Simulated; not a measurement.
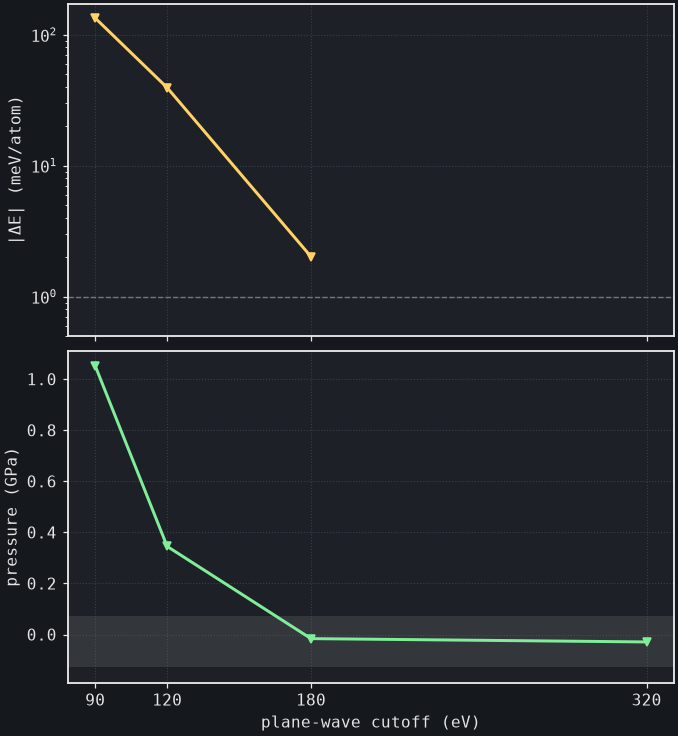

One cell, run at 4 values of the plane-wave cutoff (density cutoff scaled with it).
System: B (Im-3m, 1 atom in the cell).
Method: DFT, PBE, all-electron LAPW, scalar-relativistic; 18×18×18 k-mesh, Fermi–Dirac smearing of 0.08 eV.
ΔE is the free energy less its value at the largest setting, 320 eV.
Dashed lines or grey bands mark the tolerance: 1 meV/atom and 0.1 GPa.
The pressure holds the program's Pulay correction for the finite basis; without it, low cutoffs would be much further off.

What is enough for the free energy to 1 meV/atom?

The free energy at the last setting but one, 180 eV, is still more than 1 meV/atom from the largest setting's value, so the scan doesn't show it converged. It is off by 130 meV/atom at 90 eV, 39 meV/atom at 120 eV and 2 meV/atom at 180 eV (always above it). The smaller bases give higher energies, which fall towards the limit as the basis grows.

How does the pressure behave (tolerance 0.1 GPa)?

The pressure is within 0.1 GPa of the largest setting's value from 180 eV on. It is 1.05 GPa at 90 eV, 0.35 GPa at 120 eV and −0.03 GPa at 320 eV.

Timing: 4 timed runs behind this took 2.4 to 4.9 s of wall time each, on one thread of Arm Neoverse V1. Launch command: `dft run input.yaml --threads 1 --pin off --max-ram 2048MiB --backend cpu --events-out ev --progress --plain --runs-dir out`. The hosts were shared, so the times are rough. The program was a development build.
